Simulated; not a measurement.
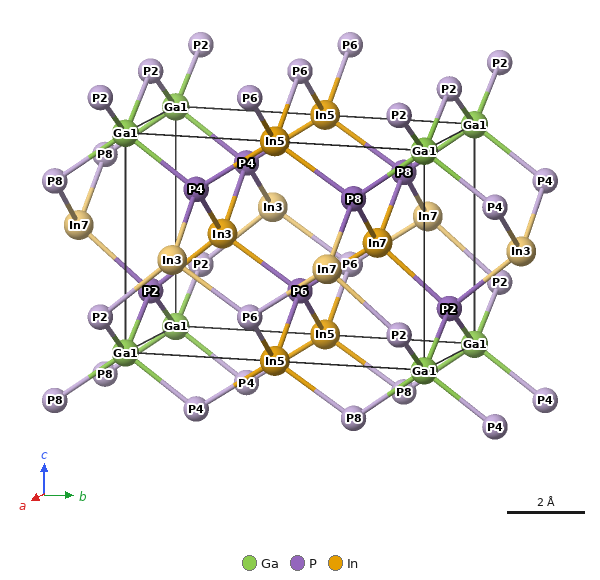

*The input geometry (ball-and-stick view of the cell of the calculation, seen slightly off an axis; neighbours outside the cell are drawn fainter; atoms are numbered from 1 in the order of the input). An atom can appear more than once, as a periodic image.*

Near neighbours in the periodic cell (some may lie outside the picture): Ga has 4 P at 2.37 to 2.42 Å; P has 2 Ga at 2.42 Å and 2 In at 2.55 Å; In has 4 P at 2.54 to 2.57 Å; P has 1 Ga at 2.37 Å and 3 In at 2.55 to 2.57 Å; P has 4 In at 2.54 Å.

Band-structure calculation of In$_{3}$GaP$_{4}$

- system: In$_{3}$GaP$_{4}$ (8 atoms in the cell)
- method: DFT, PBE, plane waves, PAW, no spin polarisation

The structure was built on a prototype by a generator; it need not be a known phase. The geometry comes from this level: r2SCAN. Figures and captions count atoms from 1; the log counts them from 0 in places.

### Input file
```yaml
crystal:
  lattice:
    - [4.0890314001, 0.0, 0.0]
    - [0.0, 8.1951560857, 0.0]
    - [0.0, 0.0, 5.7988434845]
  atoms:
    - { symbol: Ga, position: [0.0, 0.0, -0.0029833126] }
    - { symbol: P, position: [0.5, 0.0, 0.2202250245] }
    - { symbol: In, position: [0.5, 0.2405618713, 0.4996701157] }
    - { symbol: P, position: [0.0, 0.2367587638, 0.761019157] }
    - { symbol: In, position: [0.0, 0.5, 0.0011252766] }
    - { symbol: P, position: [0.5, 0.5, 0.260254466] }
    - { symbol: In, position: [0.5, 0.7594381287, 0.4996701157] }
    - { symbol: P, position: [0.0, 0.7632412362, 0.761019157] }
kpoints:
  mp_grid: { grid: [6, 4, 4] }
  band_path:
    path:
      - [[0.0, 0.0, 0.0], [0.5, 0.0, 0.0], [0.5, 0.5, 0.0], [0.0, 0.5, 0.0], [0.0, 0.0, 0.0], [0.0, 0.0, 0.5], [0.5, 0.0, 0.5], [0.5, 0.5, 0.5], [0.0, 0.5, 0.5], [0.0, 0.0, 0.5]]
      - [[0.5, 0.0, 0.0], [0.5, 0.0, 0.5]]
      - [[0.0, 0.5, 0.0], [0.0, 0.5, 0.5]]
      - [[0.5, 0.5, 0.0], [0.5, 0.5, 0.5]]
    npoints: 10
hamiltonian:
  xc: pbe
scf:
  occupations: { method: fermi_dirac, width: 0.02 }
  n_extra_bands: 6
output:
  forces: true
  stress: true
  eigenvalues: true
```

Run as:
```bash
dft run input.yaml --threads 4 --pin off --max-ram 6451MiB --backend cpu --events-out ev --progress --plain --runs-dir out
```

### What the program printed
```
scf.n_extra_bands = 6 over 36 filled bands (N_el = 72.0): the run solves 42 bands
Engine: dft, aarch64-unknown-linux-gnu
Pseudopotentials: kind: paw
Pseudopotential: Ga, paw, valence charge 13, recommended cutoff 420 eV (normal), Ga.paw
Pseudopotential: P, paw, valence charge 5, recommended cutoff 420 eV (normal), P.paw
Pseudopotential: In, paw, valence charge 13, recommended cutoff 420 eV (normal), In.paw
Functional definition: PBE
  parameter kappa = 0.804
  parameter beta = 0.06672455060314922
  exchange = pbe_x(kappa = kappa, mu = beta*pi^2/3)
  correlation = pbe_c(beta = beta)
Crystal: 8 atoms, lattice volume = 194.321 Å³
Basis set: ecut = 420 eV, 3801 PW (Γ), exchange–correlation on 60×120×80 points (8 copies of the dense FFT grid, shifted against one another)
Bands: 42, of which v1, the nominal top of the filled ones, is band 36 counted from 1 (35 counted from 0)
Symmetry: 4 space group operations
Space group: Pmm2 (ITA 25), of the structure as read, at distance tolerance 5.8e-5 Å
k-points: 36 of 96 (time reversal used)
Non-local potential: Ga, projectors of the file, l = 0: 2, l = 1: 2, l = 2: 3, l = 3: 1
Non-local potential: P, projectors of the file, l = 0: 2, l = 1: 2, l = 2: 2
Non-local potential: In, projectors of the file, l = 0: 2, l = 1: 2, l = 2: 2, l = 3: 2
PAW form: soft (Blöchl's): semilocal exchange-correlation on the pseudo side does not see the compensation charge
PAW one-centre angular grid: Ga, 590 points (default); XC on 64 Gauss nodes
PAW one-centre angular grid: P, 110 points (default); XC on 64 Gauss nodes
PAW one-centre angular grid: In, 590 points (default); XC on 64 Gauss nodes
Initial density: superposition of atomic densities (neutral atoms: chi_scale 0, normalization atom), corrected by the library's trained network
Initial wavefunctions: pseudopotential atomic-orbital guess
Functional: x = pbe(κ = 0.804, μ = 0.2195149727645171), c = pbe(β = 0.06672455060314922)
SCF iter   1: F=—  HF=-23601.432141 eV  |F-HF|=—  |Δ(HF+E_count)|=         —  Δρ=1.54e-3  dr2=9.34e-3  ethr=1.77e-3  ⟨swp⟩=9.4  Hψ=7364  notcnv=0
preconditioner: auto → Resta (q_TF=auto, 2.312 Å⁻¹)  ε∞=4.0  [insulator: Δε(μ)=0.724 eV  Ē_g=13.007 eV  σ=0.020 eV  W_gap=1.00  n_scr=44 (ndim 8)  ℏωp=22.6 eV  f_vac=0.019  D(μ)=0.00/eV (n_scr^D=0)  ε∞_Penn≈4.0]
SCF iter   2: F=—  HF=-23601.426145 eV  |F-HF|=—  |Δ(HF+E_count)|=   6.00e-3  Δρ=8.20e-4  dr2=2.32e-3  ethr=1.30e-5  ⟨swp⟩=2.9  Hψ=3471  notcnv=0  defer=58
SCF iter   3: F=—  HF=-23601.426163 eV  |F-HF|=—  |Δ(HF+E_count)|=   1.83e-5  Δρ=4.50e-4  dr2=3.55e-4  ethr=3.22e-6  ⟨swp⟩=2.0  Hψ=2852  notcnv=0  defer=58
SCF iter   4: F=—  HF=-23601.426026 eV  |F-HF|=—  |Δ(HF+E_count)|=   1.37e-4  Δρ=1.64e-4  dr2=8.13e-5  ethr=4.94e-7  ⟨swp⟩=2.0  Hψ=2710  notcnv=0  defer=58
SCF iter   5: F=—  HF=-23601.426099 eV  |F-HF|=—  |Δ(HF+E_count)|=   7.30e-5  Δρ=5.78e-5  dr2=1.17e-5  ethr=1.13e-7  ⟨swp⟩=2.0  Hψ=1994  notcnv=0  defer=58
SCF iter   6: F=—  HF=-23601.426112 eV  |F-HF|=—  |Δ(HF+E_count)|=   1.37e-5  Δρ=1.54e-5  dr2=6.91e-7  ethr=1.63e-8  ⟨swp⟩=2.0  Hψ=2750  notcnv=0  defer=58
SCF iter   7: F=-23601.426113 eV  HF=-23601.426113 eV  |F-HF|=4.13e-8  |Δ(HF+E_count)|=   9.87e-7  Δρ=4.52e-6  dr2=6.53e-8  ethr=1.39e-10  ⟨swp⟩=9.9  Hψ=7746  notcnv=0
SCF 1 converged in 7 iterations: F = -23601.426113 eV  dr2 = 6.53e-8
  greatest PAW one-centre occupation: 0.994 electrons in one spin orbital (limit 2), on the Ga atom at site 0 (counted from 0), in its partial waves of l = 2
```

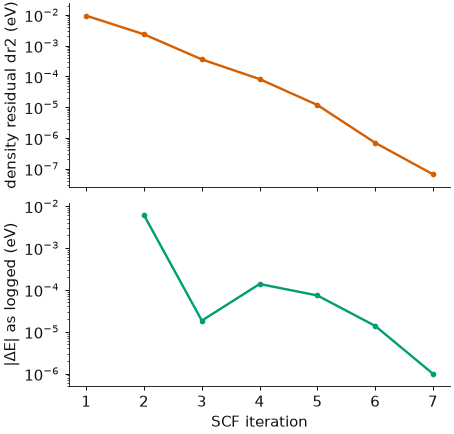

*Convergence of the self-consistent field: density residual dr2 and size of the energy change against the SCF iteration.*

The residual falls at every step.

```
NSCF: frozen V_eff on 124 k-points
SCF converged after 7 iterations
Free energy (F): -23601.426113 eV
Harris-Foulkes:  -23601.426113 eV  (|F-HF|=4.13e-8)
Internal energy: -23601.426113 eV  (E = F + TS)
E sigma→0 (E₀):  -23601.426113 eV
Fermi energy:    7.243324 eV
--- Per-component energies (eV) ---
  E_band       = -225.326965
  E_kinetic    = 1125.274714
  E_local      = -6466.773696  (includes V_loc(G=0)·N_el)
  E_nonlocal   = 1663.292076
  E_hartree    = 2703.578277
  E_xc         = -959.701479
  E_vxc        = -597.480748  (∫ρ·V_xc dr)
  E_paw        = -16734.386806  (= ΣΔE_a)
  E_vpaw       = -1356.795603  (= ΣTr[D̂ρ^β])
  E_aug_tail   = -0.000023  (compensation charges beyond the density's cutoff)
  E_ewald      = -4932.709177
  E_smearing   = -0.000000  (= −TS)
  E_closure    = -0.000000  (closes the sum)
  Σ components = -23601.426113   (vs F -23601.426113, Δ=0.00e0)
--- Forces (eV/Å), atoms counted from 1 ---
  atom   1  Ga     0.00000000     0.00000000     0.03172689
  atom   2  P      0.00000000     0.00000000    -0.00115257
  atom   3  In     0.00000000    -0.00472985    -0.00093964
  atom   4  P      0.00000000     0.02925397    -0.00823714
  atom   5  In     0.00000000     0.00000000    -0.01565756
  atom   6  P      0.00000000     0.00000000     0.00343796
  atom   7  In     0.00000000     0.00472985    -0.00093964
  atom   8  P      0.00000000    -0.02925397    -0.00823714
  max |Σ_I F_I| component: 1.15e-6 eV/Å
--- Stress (GPa, compression-positive) ---
        1.839074       0.000000       0.000000
        0.000000       1.831717       0.000000
        0.000000       0.000000       1.810374
  P = ⅓ Tr σ = 1.8271 GPa (18.271 kbar)
--- Band table (eV; the first three rows and the last of 36) ---
  k-point 0: bands = ["-7.7370", "-7.7246", "-7.6755", "-7.6351", "-7.6082", "-7.4820", "-7.3832", "-7.3812", "-7.3209", "-7.3107", "-7.2907", "-7.2606", "-7.2412", "-7.2392", "-7.2262", "-7.1915", "-7.1809", "-7.1784", "-7.1603", "-7.1511", "-4.8231", "-3.1976", "-3.1546", "-2.3617", "0.8518", "1.8696", "2.0880", "3.8464", "4.0036", "4.4157", "4.5105", "5.6914", "5.9562", "6.7785", "6.8326", "6.8727", "7.6079", "8.5186", "8.9284", "9.7207", "10.1320", "10.8576"]
  k-point 1: bands = ["-7.7345", "-7.7254", "-7.6752", "-7.6347", "-7.6087", "-7.4713", "-7.3968", "-7.3784", "-7.3219", "-7.3154", "-7.2896", "-7.2652", "-7.2518", "-7.2498", "-7.2201", "-7.1844", "-7.1833", "-7.1746", "-7.1564", "-7.1531", "-4.5889", "-3.1609", "-3.0950", "-2.9164", "1.2251", "1.4701", "1.7926", "4.6183", "4.6356", "4.8761", "4.9522", "5.2483", "5.7026", "5.9932", "6.3117", "6.3792", "8.5380", "8.8732", "9.1977", "9.4084", "9.5496", "10.3215"]
  k-point 2: bands = ["-7.7320", "-7.7262", "-7.6748", "-7.6344", "-7.6091", "-7.4490", "-7.4249", "-7.3730", "-7.3316", "-7.3073", "-7.2864", "-7.2692", "-7.2647", "-7.2628", "-7.2127", "-7.1875", "-7.1771", "-7.1713", "-7.1560", "-7.1528", "-4.0446", "-3.7834", "-3.0311", "-3.0274", "0.8802", "1.0597", "3.3790", "3.4194", "5.0480", "5.1983", "5.5394", "5.5734", "5.8274", "5.8897", "5.8993", "6.0315", "8.0918", "8.4689", "9.1989", "9.2954", "9.9351", "10.2058"]
  k-point 35: bands = ["-7.7269", "-7.7265", "-7.6874", "-7.6264", "-7.6182", "-7.4767", "-7.4224", "-7.3920", "-7.3351", "-7.2820", "-7.2741", "-7.2735", "-7.2679", "-7.2303", "-7.2008", "-7.1882", "-7.1882", "-7.1838", "-7.1540", "-7.1492", "-2.9052", "-2.8040", "-2.6195", "-2.5722", "0.6989", "1.1405", "1.3736", "1.4777", "3.9224", "3.9609", "4.1904", "4.2024", "5.1504", "5.1750", "5.1957", "5.2308", "9.8739", "9.9309", "9.9745", "10.1005", "10.9010", "11.0365"]
```

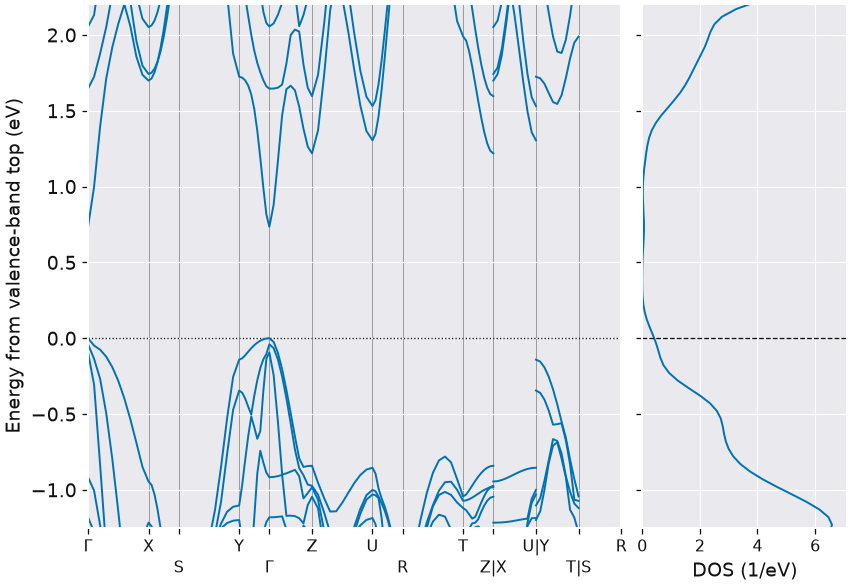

*Band structure along Γ–X–S–Y–Γ–Z–U–R–T–Z|X–U|Y–T|S–R and density of states (the curve is built from the levels of the k mesh with Gaussians 0.3 eV wide, which also blur the band edges), with energies from the valence-band top.*

There is a gap of 0.74 eV on this path, direct, at Γ.

### Results in brief

```json
{"quantity": "outcome", "value": "converged"}
{"quantity": "space group (tolerance 0.01 Å)", "value": "Pmm2 (25)"}
{"quantity": "electrons treated", "value": "72"}
{"quantity": "free energy", "value": "−23601.4261 eV"}
{"quantity": "Fermi energy", "value": "7.243 eV"}
{"quantity": "gap on the k-point mesh", "value": "0.74 eV"}
{"quantity": "pressure", "value": "1.83 GPa"}
{"quantity": "largest force (length of the vector)", "value": "0.032 eV/Å"}
{"quantity": "hardware", "value": "4 threads of Arm Neoverse V1, 24 GiB of memory available, shared host"}
{"quantity": "wall time", "value": "25 s (CPU time 100 s)"}
{"quantity": "peak memory", "value": "0.85 GiB"}
```
